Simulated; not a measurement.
## Band-structure calculation, with input and output: GaN

The run: band-structure calculation of GaN (4 atoms in the cell). Method and program: DFT, PBE with spin-orbit coupling, plane waves, PAW.

The structure was built on a prototype by a generator. The geometry comes from this level: r2SCAN. Figures and captions count atoms from 1; the log counts them from 0 in places.

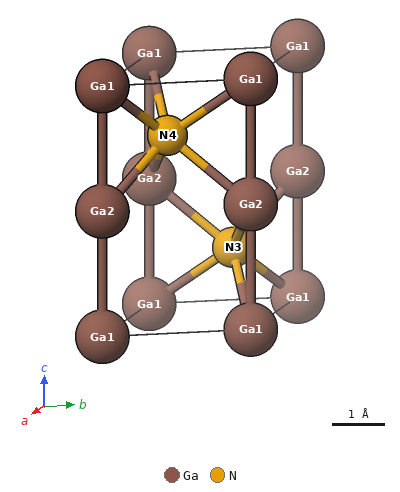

The structure (ball-and-stick view of the cell of the calculation, seen slightly off an axis; atoms are numbered from 1 in the order of the input). Near neighbours in the crystal (not all of them lie inside the picture): Ga has 2 Ga at 2.52 Å and 6 N at 2.13 Å; N has 6 Ga at 2.13 Å.

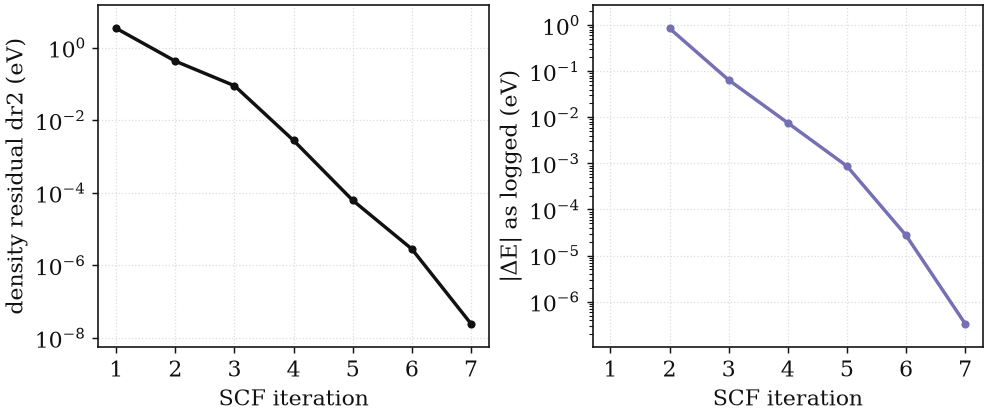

Convergence of the self-consistent field: density residual dr2 and size of the energy change against the SCF iteration. The residual falls at every step.

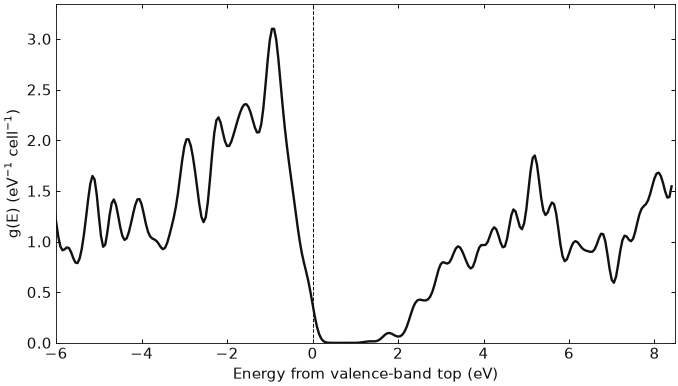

Density of states (the curve is built from the levels of the k mesh with Gaussians 0.3 eV wide, which also blur the band edges), with energies from the valence-band top. There is a gap of 1.33 eV on the k-point mesh. Small ripples come from the finite k-point mesh.

These pictures come from the run below.

### Input
```yaml
crystal:
  lattice:
    - [2.9672035366, 0.0, 0.0]
    - [-1.4836017683, 2.5696736409, 0.0]
    - [0.0, 0.0, 5.0329255204]
  atoms:
    - { symbol: Ga, position: [0.0, 0.0, 0.0] }
    - { symbol: Ga, position: [0.0, 0.0, 0.5] }
    - { symbol: "N", position: [0.3333333333, 0.6666666667, 0.25] }
    - { symbol: "N", position: [0.6666666667, 0.3333333333, 0.75] }
kpoints:
  mp_grid: { grid: [12, 12, 6] }
  band_path:
    path:
      - [0.0, 0.0, 0.0]
      - [0.5, 0.0, 0.0]
      - [0.3333333333, 0.3333333333, 0.0]
      - [0.0, 0.0, 0.5]
      - [0.5, 0.0, 0.5]
      - [0.3333333333, 0.3333333333, 0.5]
      - [0.15, 0.0, 0.0]
    npoints: 1
hamiltonian:
  xc: pbe
scf:
  occupations: { method: fixed }
  n_extra_bands: 10
magnetization:
  noncollinear: true
  spin_orbit: true
output:
  forces: true
  stress: true
  eigenvalues: true
```

### Log
```
scf.n_extra_bands = 10 over 36 filled bands (N_el = 36.0): the run solves 46 bands
Engine: dft, x86_64-unknown-linux-gnu
Pseudopotentials: kind: paw_fr
Pseudopotential: Ga, paw_fr, valence charge 13, recommended cutoff 420 eV (normal), Ga.paw#standard-fr
Pseudopotential: N, paw_fr, valence charge 5, recommended cutoff 420 eV (normal), N.paw#standard-fr
Functional definition: PBE
  parameter kappa = 0.804
  parameter beta = 0.06672455060314922
  exchange = pbe_x(kappa = kappa, mu = beta*pi^2/3)
  correlation = pbe_c(beta = beta)
non-collinear run that drives no moment, with spin-orbit: no starting moment large enough to seed its density (crystal.atoms[].spin), no starting occupations that ask for one, no magnetisation constraint and no magnetic field, so the semilocal B_xc is pinned to zero
Crystal: 4 atoms, lattice volume = 38.375 Å³
Basis set: ecut = 420 eV, 737 PW (Γ), exchange–correlation on 40×40×72 points (8 copies of the dense FFT grid, shifted against one another)
Bands: 46, of which v1, the nominal top of the filled ones, is band 36 counted from 1 (35 counted from 0)
Symmetry: 24 space group operations + 24 with time reversal
Magnetic group: BNS 194.264 (UNI 1494), of the structure as read, at distance tolerance 3.4e-5 Å
k-points: 76 of 864
Projection manifold: j_resolved (fully-relativistic pseudo-atomic orbitals)
Non-local potential: Ga, projectors of the file, l = 0: 2, l = 1: 4, l = 2: 6, l = 3: 2
Non-local potential: N, projectors of the file, l = 0: 2, l = 1: 4, l = 2: 2
PAW form: soft (Blöchl's): semilocal exchange-correlation on the pseudo side does not see the compensation charge
PAW one-centre angular grid: Ga, 590 points (default); XC on 64 Gauss nodes
PAW one-centre angular grid: N, 110 points (default); XC on 64 Gauss nodes
Initial density: superposition of atomic densities (chi_scale 0.1, normalization cell, long waves kept (reshape's long-wave potential 0.00 eV rms))
Initial wavefunctions: pseudopotential atomic-orbital guess
Functional: x = pbe(κ = 0.804, μ = 0.2195149727645171), c = pbe(β = 0.06672455060314922)
SCF iter   1: F=—  HF=-8334.455395 eV  |F-HF|=—  |Δ(HF+E_count)|=         —  Δρ=1.07e-1  dr2=3.42e0  dr2_m=0.00e0 (ungated)  ethr=3.10e-3  |M|=0.00e0 ∫|m|=0.00e0 μB  |m|>n=0.0e0 m-floor=0.0e0 τ_xc=0.0e0  β_m=0.30  ⟨swp⟩=4.6  Hψ=6812  notcnv=0  defer=440
preconditioner: auto → none  [insulator: Δε(μ)=2.231 eV  Ē_g=17.720 eV  n_scr=10 (ndim 8)  ℏωp=36.0 eV  f_vac=0.000  ε∞_Penn≈5.1]
SCF iter   2: F=—  HF=-8333.600783 eV  |F-HF|=—  |Δ(HF+E_count)|=   8.55e-1  Δρ=5.39e-2  dr2=4.26e-1  dr2_m=0.00e0 (ungated)  ethr=3.10e-3  |M|=0.00e0 ∫|m|=0.00e0 μB  |m|>n=0.0e0 m-floor=0.0e0 τ_xc=0.0e0  β_m=0.36  ⟨swp⟩=2.1  Hψ=2750  notcnv=0  defer=392
SCF iter   3: F=—  HF=-8333.536086 eV  |F-HF|=—  |Δ(HF+E_count)|=   6.47e-2  Δρ=2.61e-2  dr2=8.95e-2  dr2_m=0.00e0 (ungated)  ethr=1.18e-3  |M|=0.00e0 ∫|m|=0.00e0 μB  |m|>n=0.0e0 m-floor=0.0e0 τ_xc=0.0e0  β_m=0.53  ⟨swp⟩=2.5  Hψ=2366  notcnv=0  defer=446
SCF iter   4: F=—  HF=-8333.528511 eV  |F-HF|=—  |Δ(HF+E_count)|=   7.58e-3  Δρ=4.09e-3  dr2=2.77e-3  dr2_m=0.00e0 (ungated)  ethr=2.49e-4  |M|=0.00e0 ∫|m|=0.00e0 μB  |m|>n=0.0e0 m-floor=0.0e0 τ_xc=0.0e0  β_m=0.49  ⟨swp⟩=2.1  Hψ=1829  notcnv=0  defer=456
SCF iter   5: F=—  HF=-8333.527636 eV  |F-HF|=—  |Δ(HF+E_count)|=   8.75e-4  Δρ=5.75e-4  dr2=6.19e-5  dr2_m=0.00e0 (ungated)  ethr=7.68e-6  |M|=0.00e0 ∫|m|=0.00e0 μB  |m|>n=0.0e0 m-floor=0.0e0 τ_xc=0.0e0  β_m=0.71  ⟨swp⟩=2.0  Hψ=3050  notcnv=0  defer=456
SCF iter   6: F=—  HF=-8333.527664 eV  |F-HF|=—  |Δ(HF+E_count)|=   2.74e-5  Δρ=1.03e-4  dr2=2.82e-6  dr2_m=0.00e0 (ungated)  ethr=1.72e-7  |M|=0.00e0 ∫|m|=0.00e0 μB  |m|>n=0.0e0 m-floor=0.0e0 τ_xc=0.0e0  β_m=0.83  ⟨swp⟩=2.6  Hψ=3119  notcnv=0  defer=392
SCF iter   7: F=-8333.527664 eV  HF=-8333.527664 eV  |F-HF|=9.31e-10  |Δ(HF+E_count)|=   3.31e-7  Δρ=9.26e-6  dr2=2.46e-8  dr2_m=0.00e0 (ungated)  ethr=2.78e-10  |M|=0.00e0 ∫|m|=0.00e0 μB  |m|>n=0.0e0 m-floor=0.0e0 τ_xc=0.0e0  ⟨swp⟩=9.1  Hψ=9511  notcnv=0
SCF 1 converged in 7 iterations: F = -8333.527664 eV  dr2 = 2.46e-8
  greatest PAW one-centre occupation: 0.997 electrons in one spin orbital (limit 2), on the Ga atom at site 0 (counted from 0), in its partial waves of l = 2
NSCF: frozen V_eff on 7 k-points
SCF converged after 7 iterations
Magnetization: |M| = 0.0000 μB,  M = (+0.0000, +0.0000, +0.0000) μB
Absolute magnetization: 0.0000 μB (∫|m|)
  site 0: m = (+0.0000, +0.0000, +0.0000) μB, |m| = 0.0000 μB  (R = 0.88 Å)
  site 1: m = (+0.0000, +0.0000, +0.0000) μB, |m| = 0.0000 μB  (R = 0.88 Å)
  site 2: m = (+0.0000, +0.0000, +0.0000) μB, |m| = 0.0000 μB  (R = 0.88 Å)
  site 3: m = (+0.0000, +0.0000, +0.0000) μB, |m| = 0.0000 μB  (R = 0.88 Å)
Free energy (F): -8333.527664 eV
Harris-Foulkes:  -8333.527664 eV  (|F-HF|=9.31e-10)
Internal energy: -8333.527664 eV  (E = F + TS)
E sigma→0 (E₀):  -8333.527664 eV
Fermi energy:    12.982977 eV
--- Per-component energies (eV) ---
  E_band       = 81.862771
  E_kinetic    = 495.800838
  E_local      = -3417.184989  (includes V_loc(G=0)·N_el)
  E_nonlocal   = 954.614389
  E_hartree    = 1601.879271
  E_xc         = -257.214411
  E_vxc        = -268.228873  (∫ρ·V_xc dr)
  E_paw        = -4247.883251  (= ΣΔE_a)
  E_vpaw       = -886.892645  (= ΣTr[D̂ρ^β])
  E_aug_tail   = -0.000190  (compensation charges beyond the density's cutoff)
  E_ewald      = -3463.539320
  E_smearing   = -0.000000  (= −TS)
  E_closure    = -0.000000  (closes the sum)
  Σ components = -8333.527664   (vs F -8333.527664, Δ=0.00e0)
--- Forces (eV/Å), atoms counted from 1 ---
  atom   1  Ga    -0.00000000     0.00000000     0.00000000
  atom   2  Ga     0.00000000     0.00000000     0.00000000
  atom   3  N     -0.00000000     0.00000000     0.00000000
  atom   4  N      0.00000000    -0.00000000     0.00000000
  max |Σ_I F_I| component: 1.85e-17 eV/Å
--- Stress (GPa, compression-positive) ---
        7.761627      -0.000000       0.000000
        0.000000       7.761627       0.000000
        0.000000       0.000000       9.096121
  P = ⅓ Tr σ = 8.2065 GPa (82.065 kbar)
--- Band table (eV; the first three rows and the last of 76) ---
  k-point 0: bands = ["-4.3217", "-4.3217", "-1.7720", "-1.7720", "-1.6223", "-1.6223", "-1.5965", "-1.5965", "-1.5236", "-1.5236", "-1.4211", "-1.4211", "-1.1945", "-1.1945", "-1.1443", "-1.1443", "-1.0763", "-1.0763", "-1.0636", "-1.0636", "-1.0158", "-1.0158", "-0.8577", "-0.8577", "4.4542", "4.4542", "12.0525", "12.0525", "12.4049", "12.4049", "12.4406", "12.4406", "12.8692", "12.8692", "12.8706", "12.8706", "14.6364", "14.6364", "17.5878", "17.5878", "22.2423", "22.2423", "23.3277", "23.3277", "23.5228", "23.5228"]
  k-point 1: bands = ["-4.1927", "-4.1927", "-1.7893", "-1.7893", "-1.7424", "-1.7424", "-1.6123", "-1.6123", "-1.5662", "-1.5662", "-1.5263", "-1.5263", "-1.1845", "-1.1845", "-1.1306", "-1.1306", "-1.0779", "-1.0779", "-1.0643", "-1.0643", "-1.0293", "-1.0293", "-0.8811", "-0.8811", "4.9496", "4.9496", "11.1504", "11.1504", "12.4424", "12.4424", "12.4772", "12.4772", "12.8465", "12.8465", "12.8476", "12.8476", "15.3778", "15.3778", "17.6376", "17.6376", "22.1205", "22.1205", "23.3601", "23.3601", "23.5563", "23.5563"]
  k-point 2: bands = ["-3.8155", "-3.8155", "-2.4908", "-2.4908", "-1.6669", "-1.6669", "-1.5874", "-1.5874", "-1.5581", "-1.5581", "-1.5371", "-1.5371", "-1.1782", "-1.1782", "-1.1203", "-1.1203", "-1.0881", "-1.0881", "-1.0806", "-1.0806", "-1.0559", "-1.0559", "-0.9425", "-0.9425", "6.1840", "6.1840", "9.5159", "9.5159", "12.5429", "12.5429", "12.5708", "12.5708", "12.7762", "12.7762", "12.7844", "12.7844", "16.5080", "16.5080", "17.6619", "17.6619", "21.9685", "21.9685", "23.1753", "23.1753", "23.5464", "23.5464"]
  k-point 75: bands = ["-2.4459", "-2.4459", "-2.4411", "-2.4411", "-1.6193", "-1.6193", "-1.5542", "-1.5542", "-1.3142", "-1.3142", "-1.2370", "-1.2370", "-1.1801", "-1.1801", "-1.1302", "-1.1302", "-1.0622", "-1.0622", "-1.0082", "-1.0082", "1.1074", "1.1074", "1.1100", "1.1100", "6.1062", "6.1062", "6.1104", "6.1104", "7.2725", "7.2725", "7.3142", "7.3142", "12.2211", "12.2211", "12.2243", "12.2243", "18.3575", "18.3575", "18.3580", "18.3580", "18.6266", "18.6266", "18.7552", "18.7552", "23.6627", "23.6627"]
```

### Key numbers

| quantity | value |
| --- | --- |
| outcome | converged |
| space group (tolerance 0.01 Å) | P6₃/mmc (194) |
| electrons treated | 36 |
| free energy | −8333.5277 eV |
| Fermi energy | 12.983 eV |
| gap on the k-point mesh | 1.33 eV |
| net moment of the cell | 0.00 μB |
| integrated absolute moment | 0.00 μB |
| pressure | 8.21 GPa |
| largest force (length of the vector) | under 0.001 eV/Å |
| hardware | 2 threads of an x86-64 CPU, shared host |
| wall time | 5.1 s (CPU time 9.8 s) |
| peak memory | 0.6 GiB |

### Remarks

The cell is under a pressure of 8.2 GPa at this level, so it is not at its volume of zero pressure.
